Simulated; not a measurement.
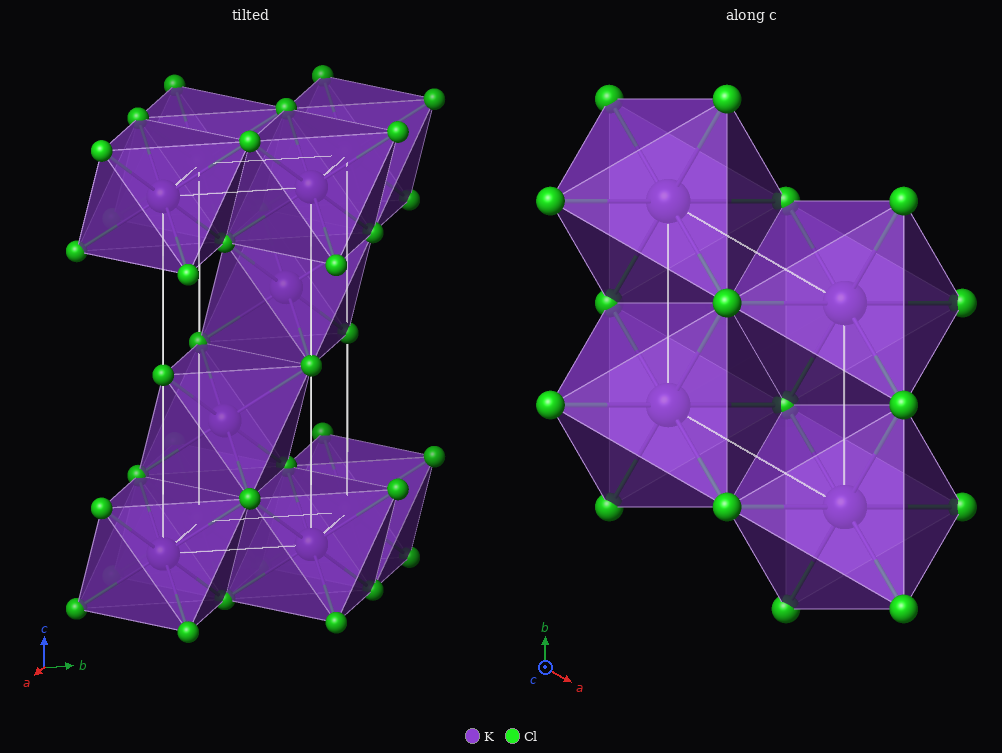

Polyhedral representation of a periodic structure, projected slightly off an axis and along the c axis. The wireframe shows the conventional unit cell. Some atoms of the next cells are drawn as well.

KCl, space group R-3m (No. 166), a = 4.447 Å, b = 4.447 Å, c = 10.555 Å, α = 90.00°, β = 90.00°, γ = 120.00°. The cell started as a structure type filled with these elements by a generator (whether the compound takes this form wasn't checked). The cell was then strained or its atoms displaced on purpose. It was run through an electronic-structure code as a DFT input.

This one geometry was computed with an electronic-structure code (DFT, plane waves, PAW) at three levels of theory: r2SCAN, HSE06 and PBE. It was relaxed with r2SCAN and then strained.

Q: How does the band gap change with the level of theory?

A: PBE: a gap of 5.26 eV, direct; r2SCAN: a gap of 5.90 eV, direct; HSE06: a gap of 6.58 eV, direct.

Q: Collect the results in a table.

A:
| level | cutoff (eV) | k-mesh of the run's cell | gap (eV) | pressure (GPa) |
| --- | --- | --- | --- | --- |
| r2SCAN | 500 | 8×8×8 | 5.90 | 0.7 |
| HSE06 | 420 | 6×6×6 | 6.58 | 1.1 |
| PBE | 420 | 8×8×8 | 5.26 | 1.5 |

Gaps are taken on the k-mesh or band path of each run.

Wall times with 2 atoms in the input: PBE single point, 2 s; r2SCAN single point, 4.9 s; HSE06 single point, 55 s. They ran on 4 threads of Arm Neoverse N1. The times give a sense of scale, and aren't a controlled comparison. The hosts were shared, so the times are rough. The program was a development build.
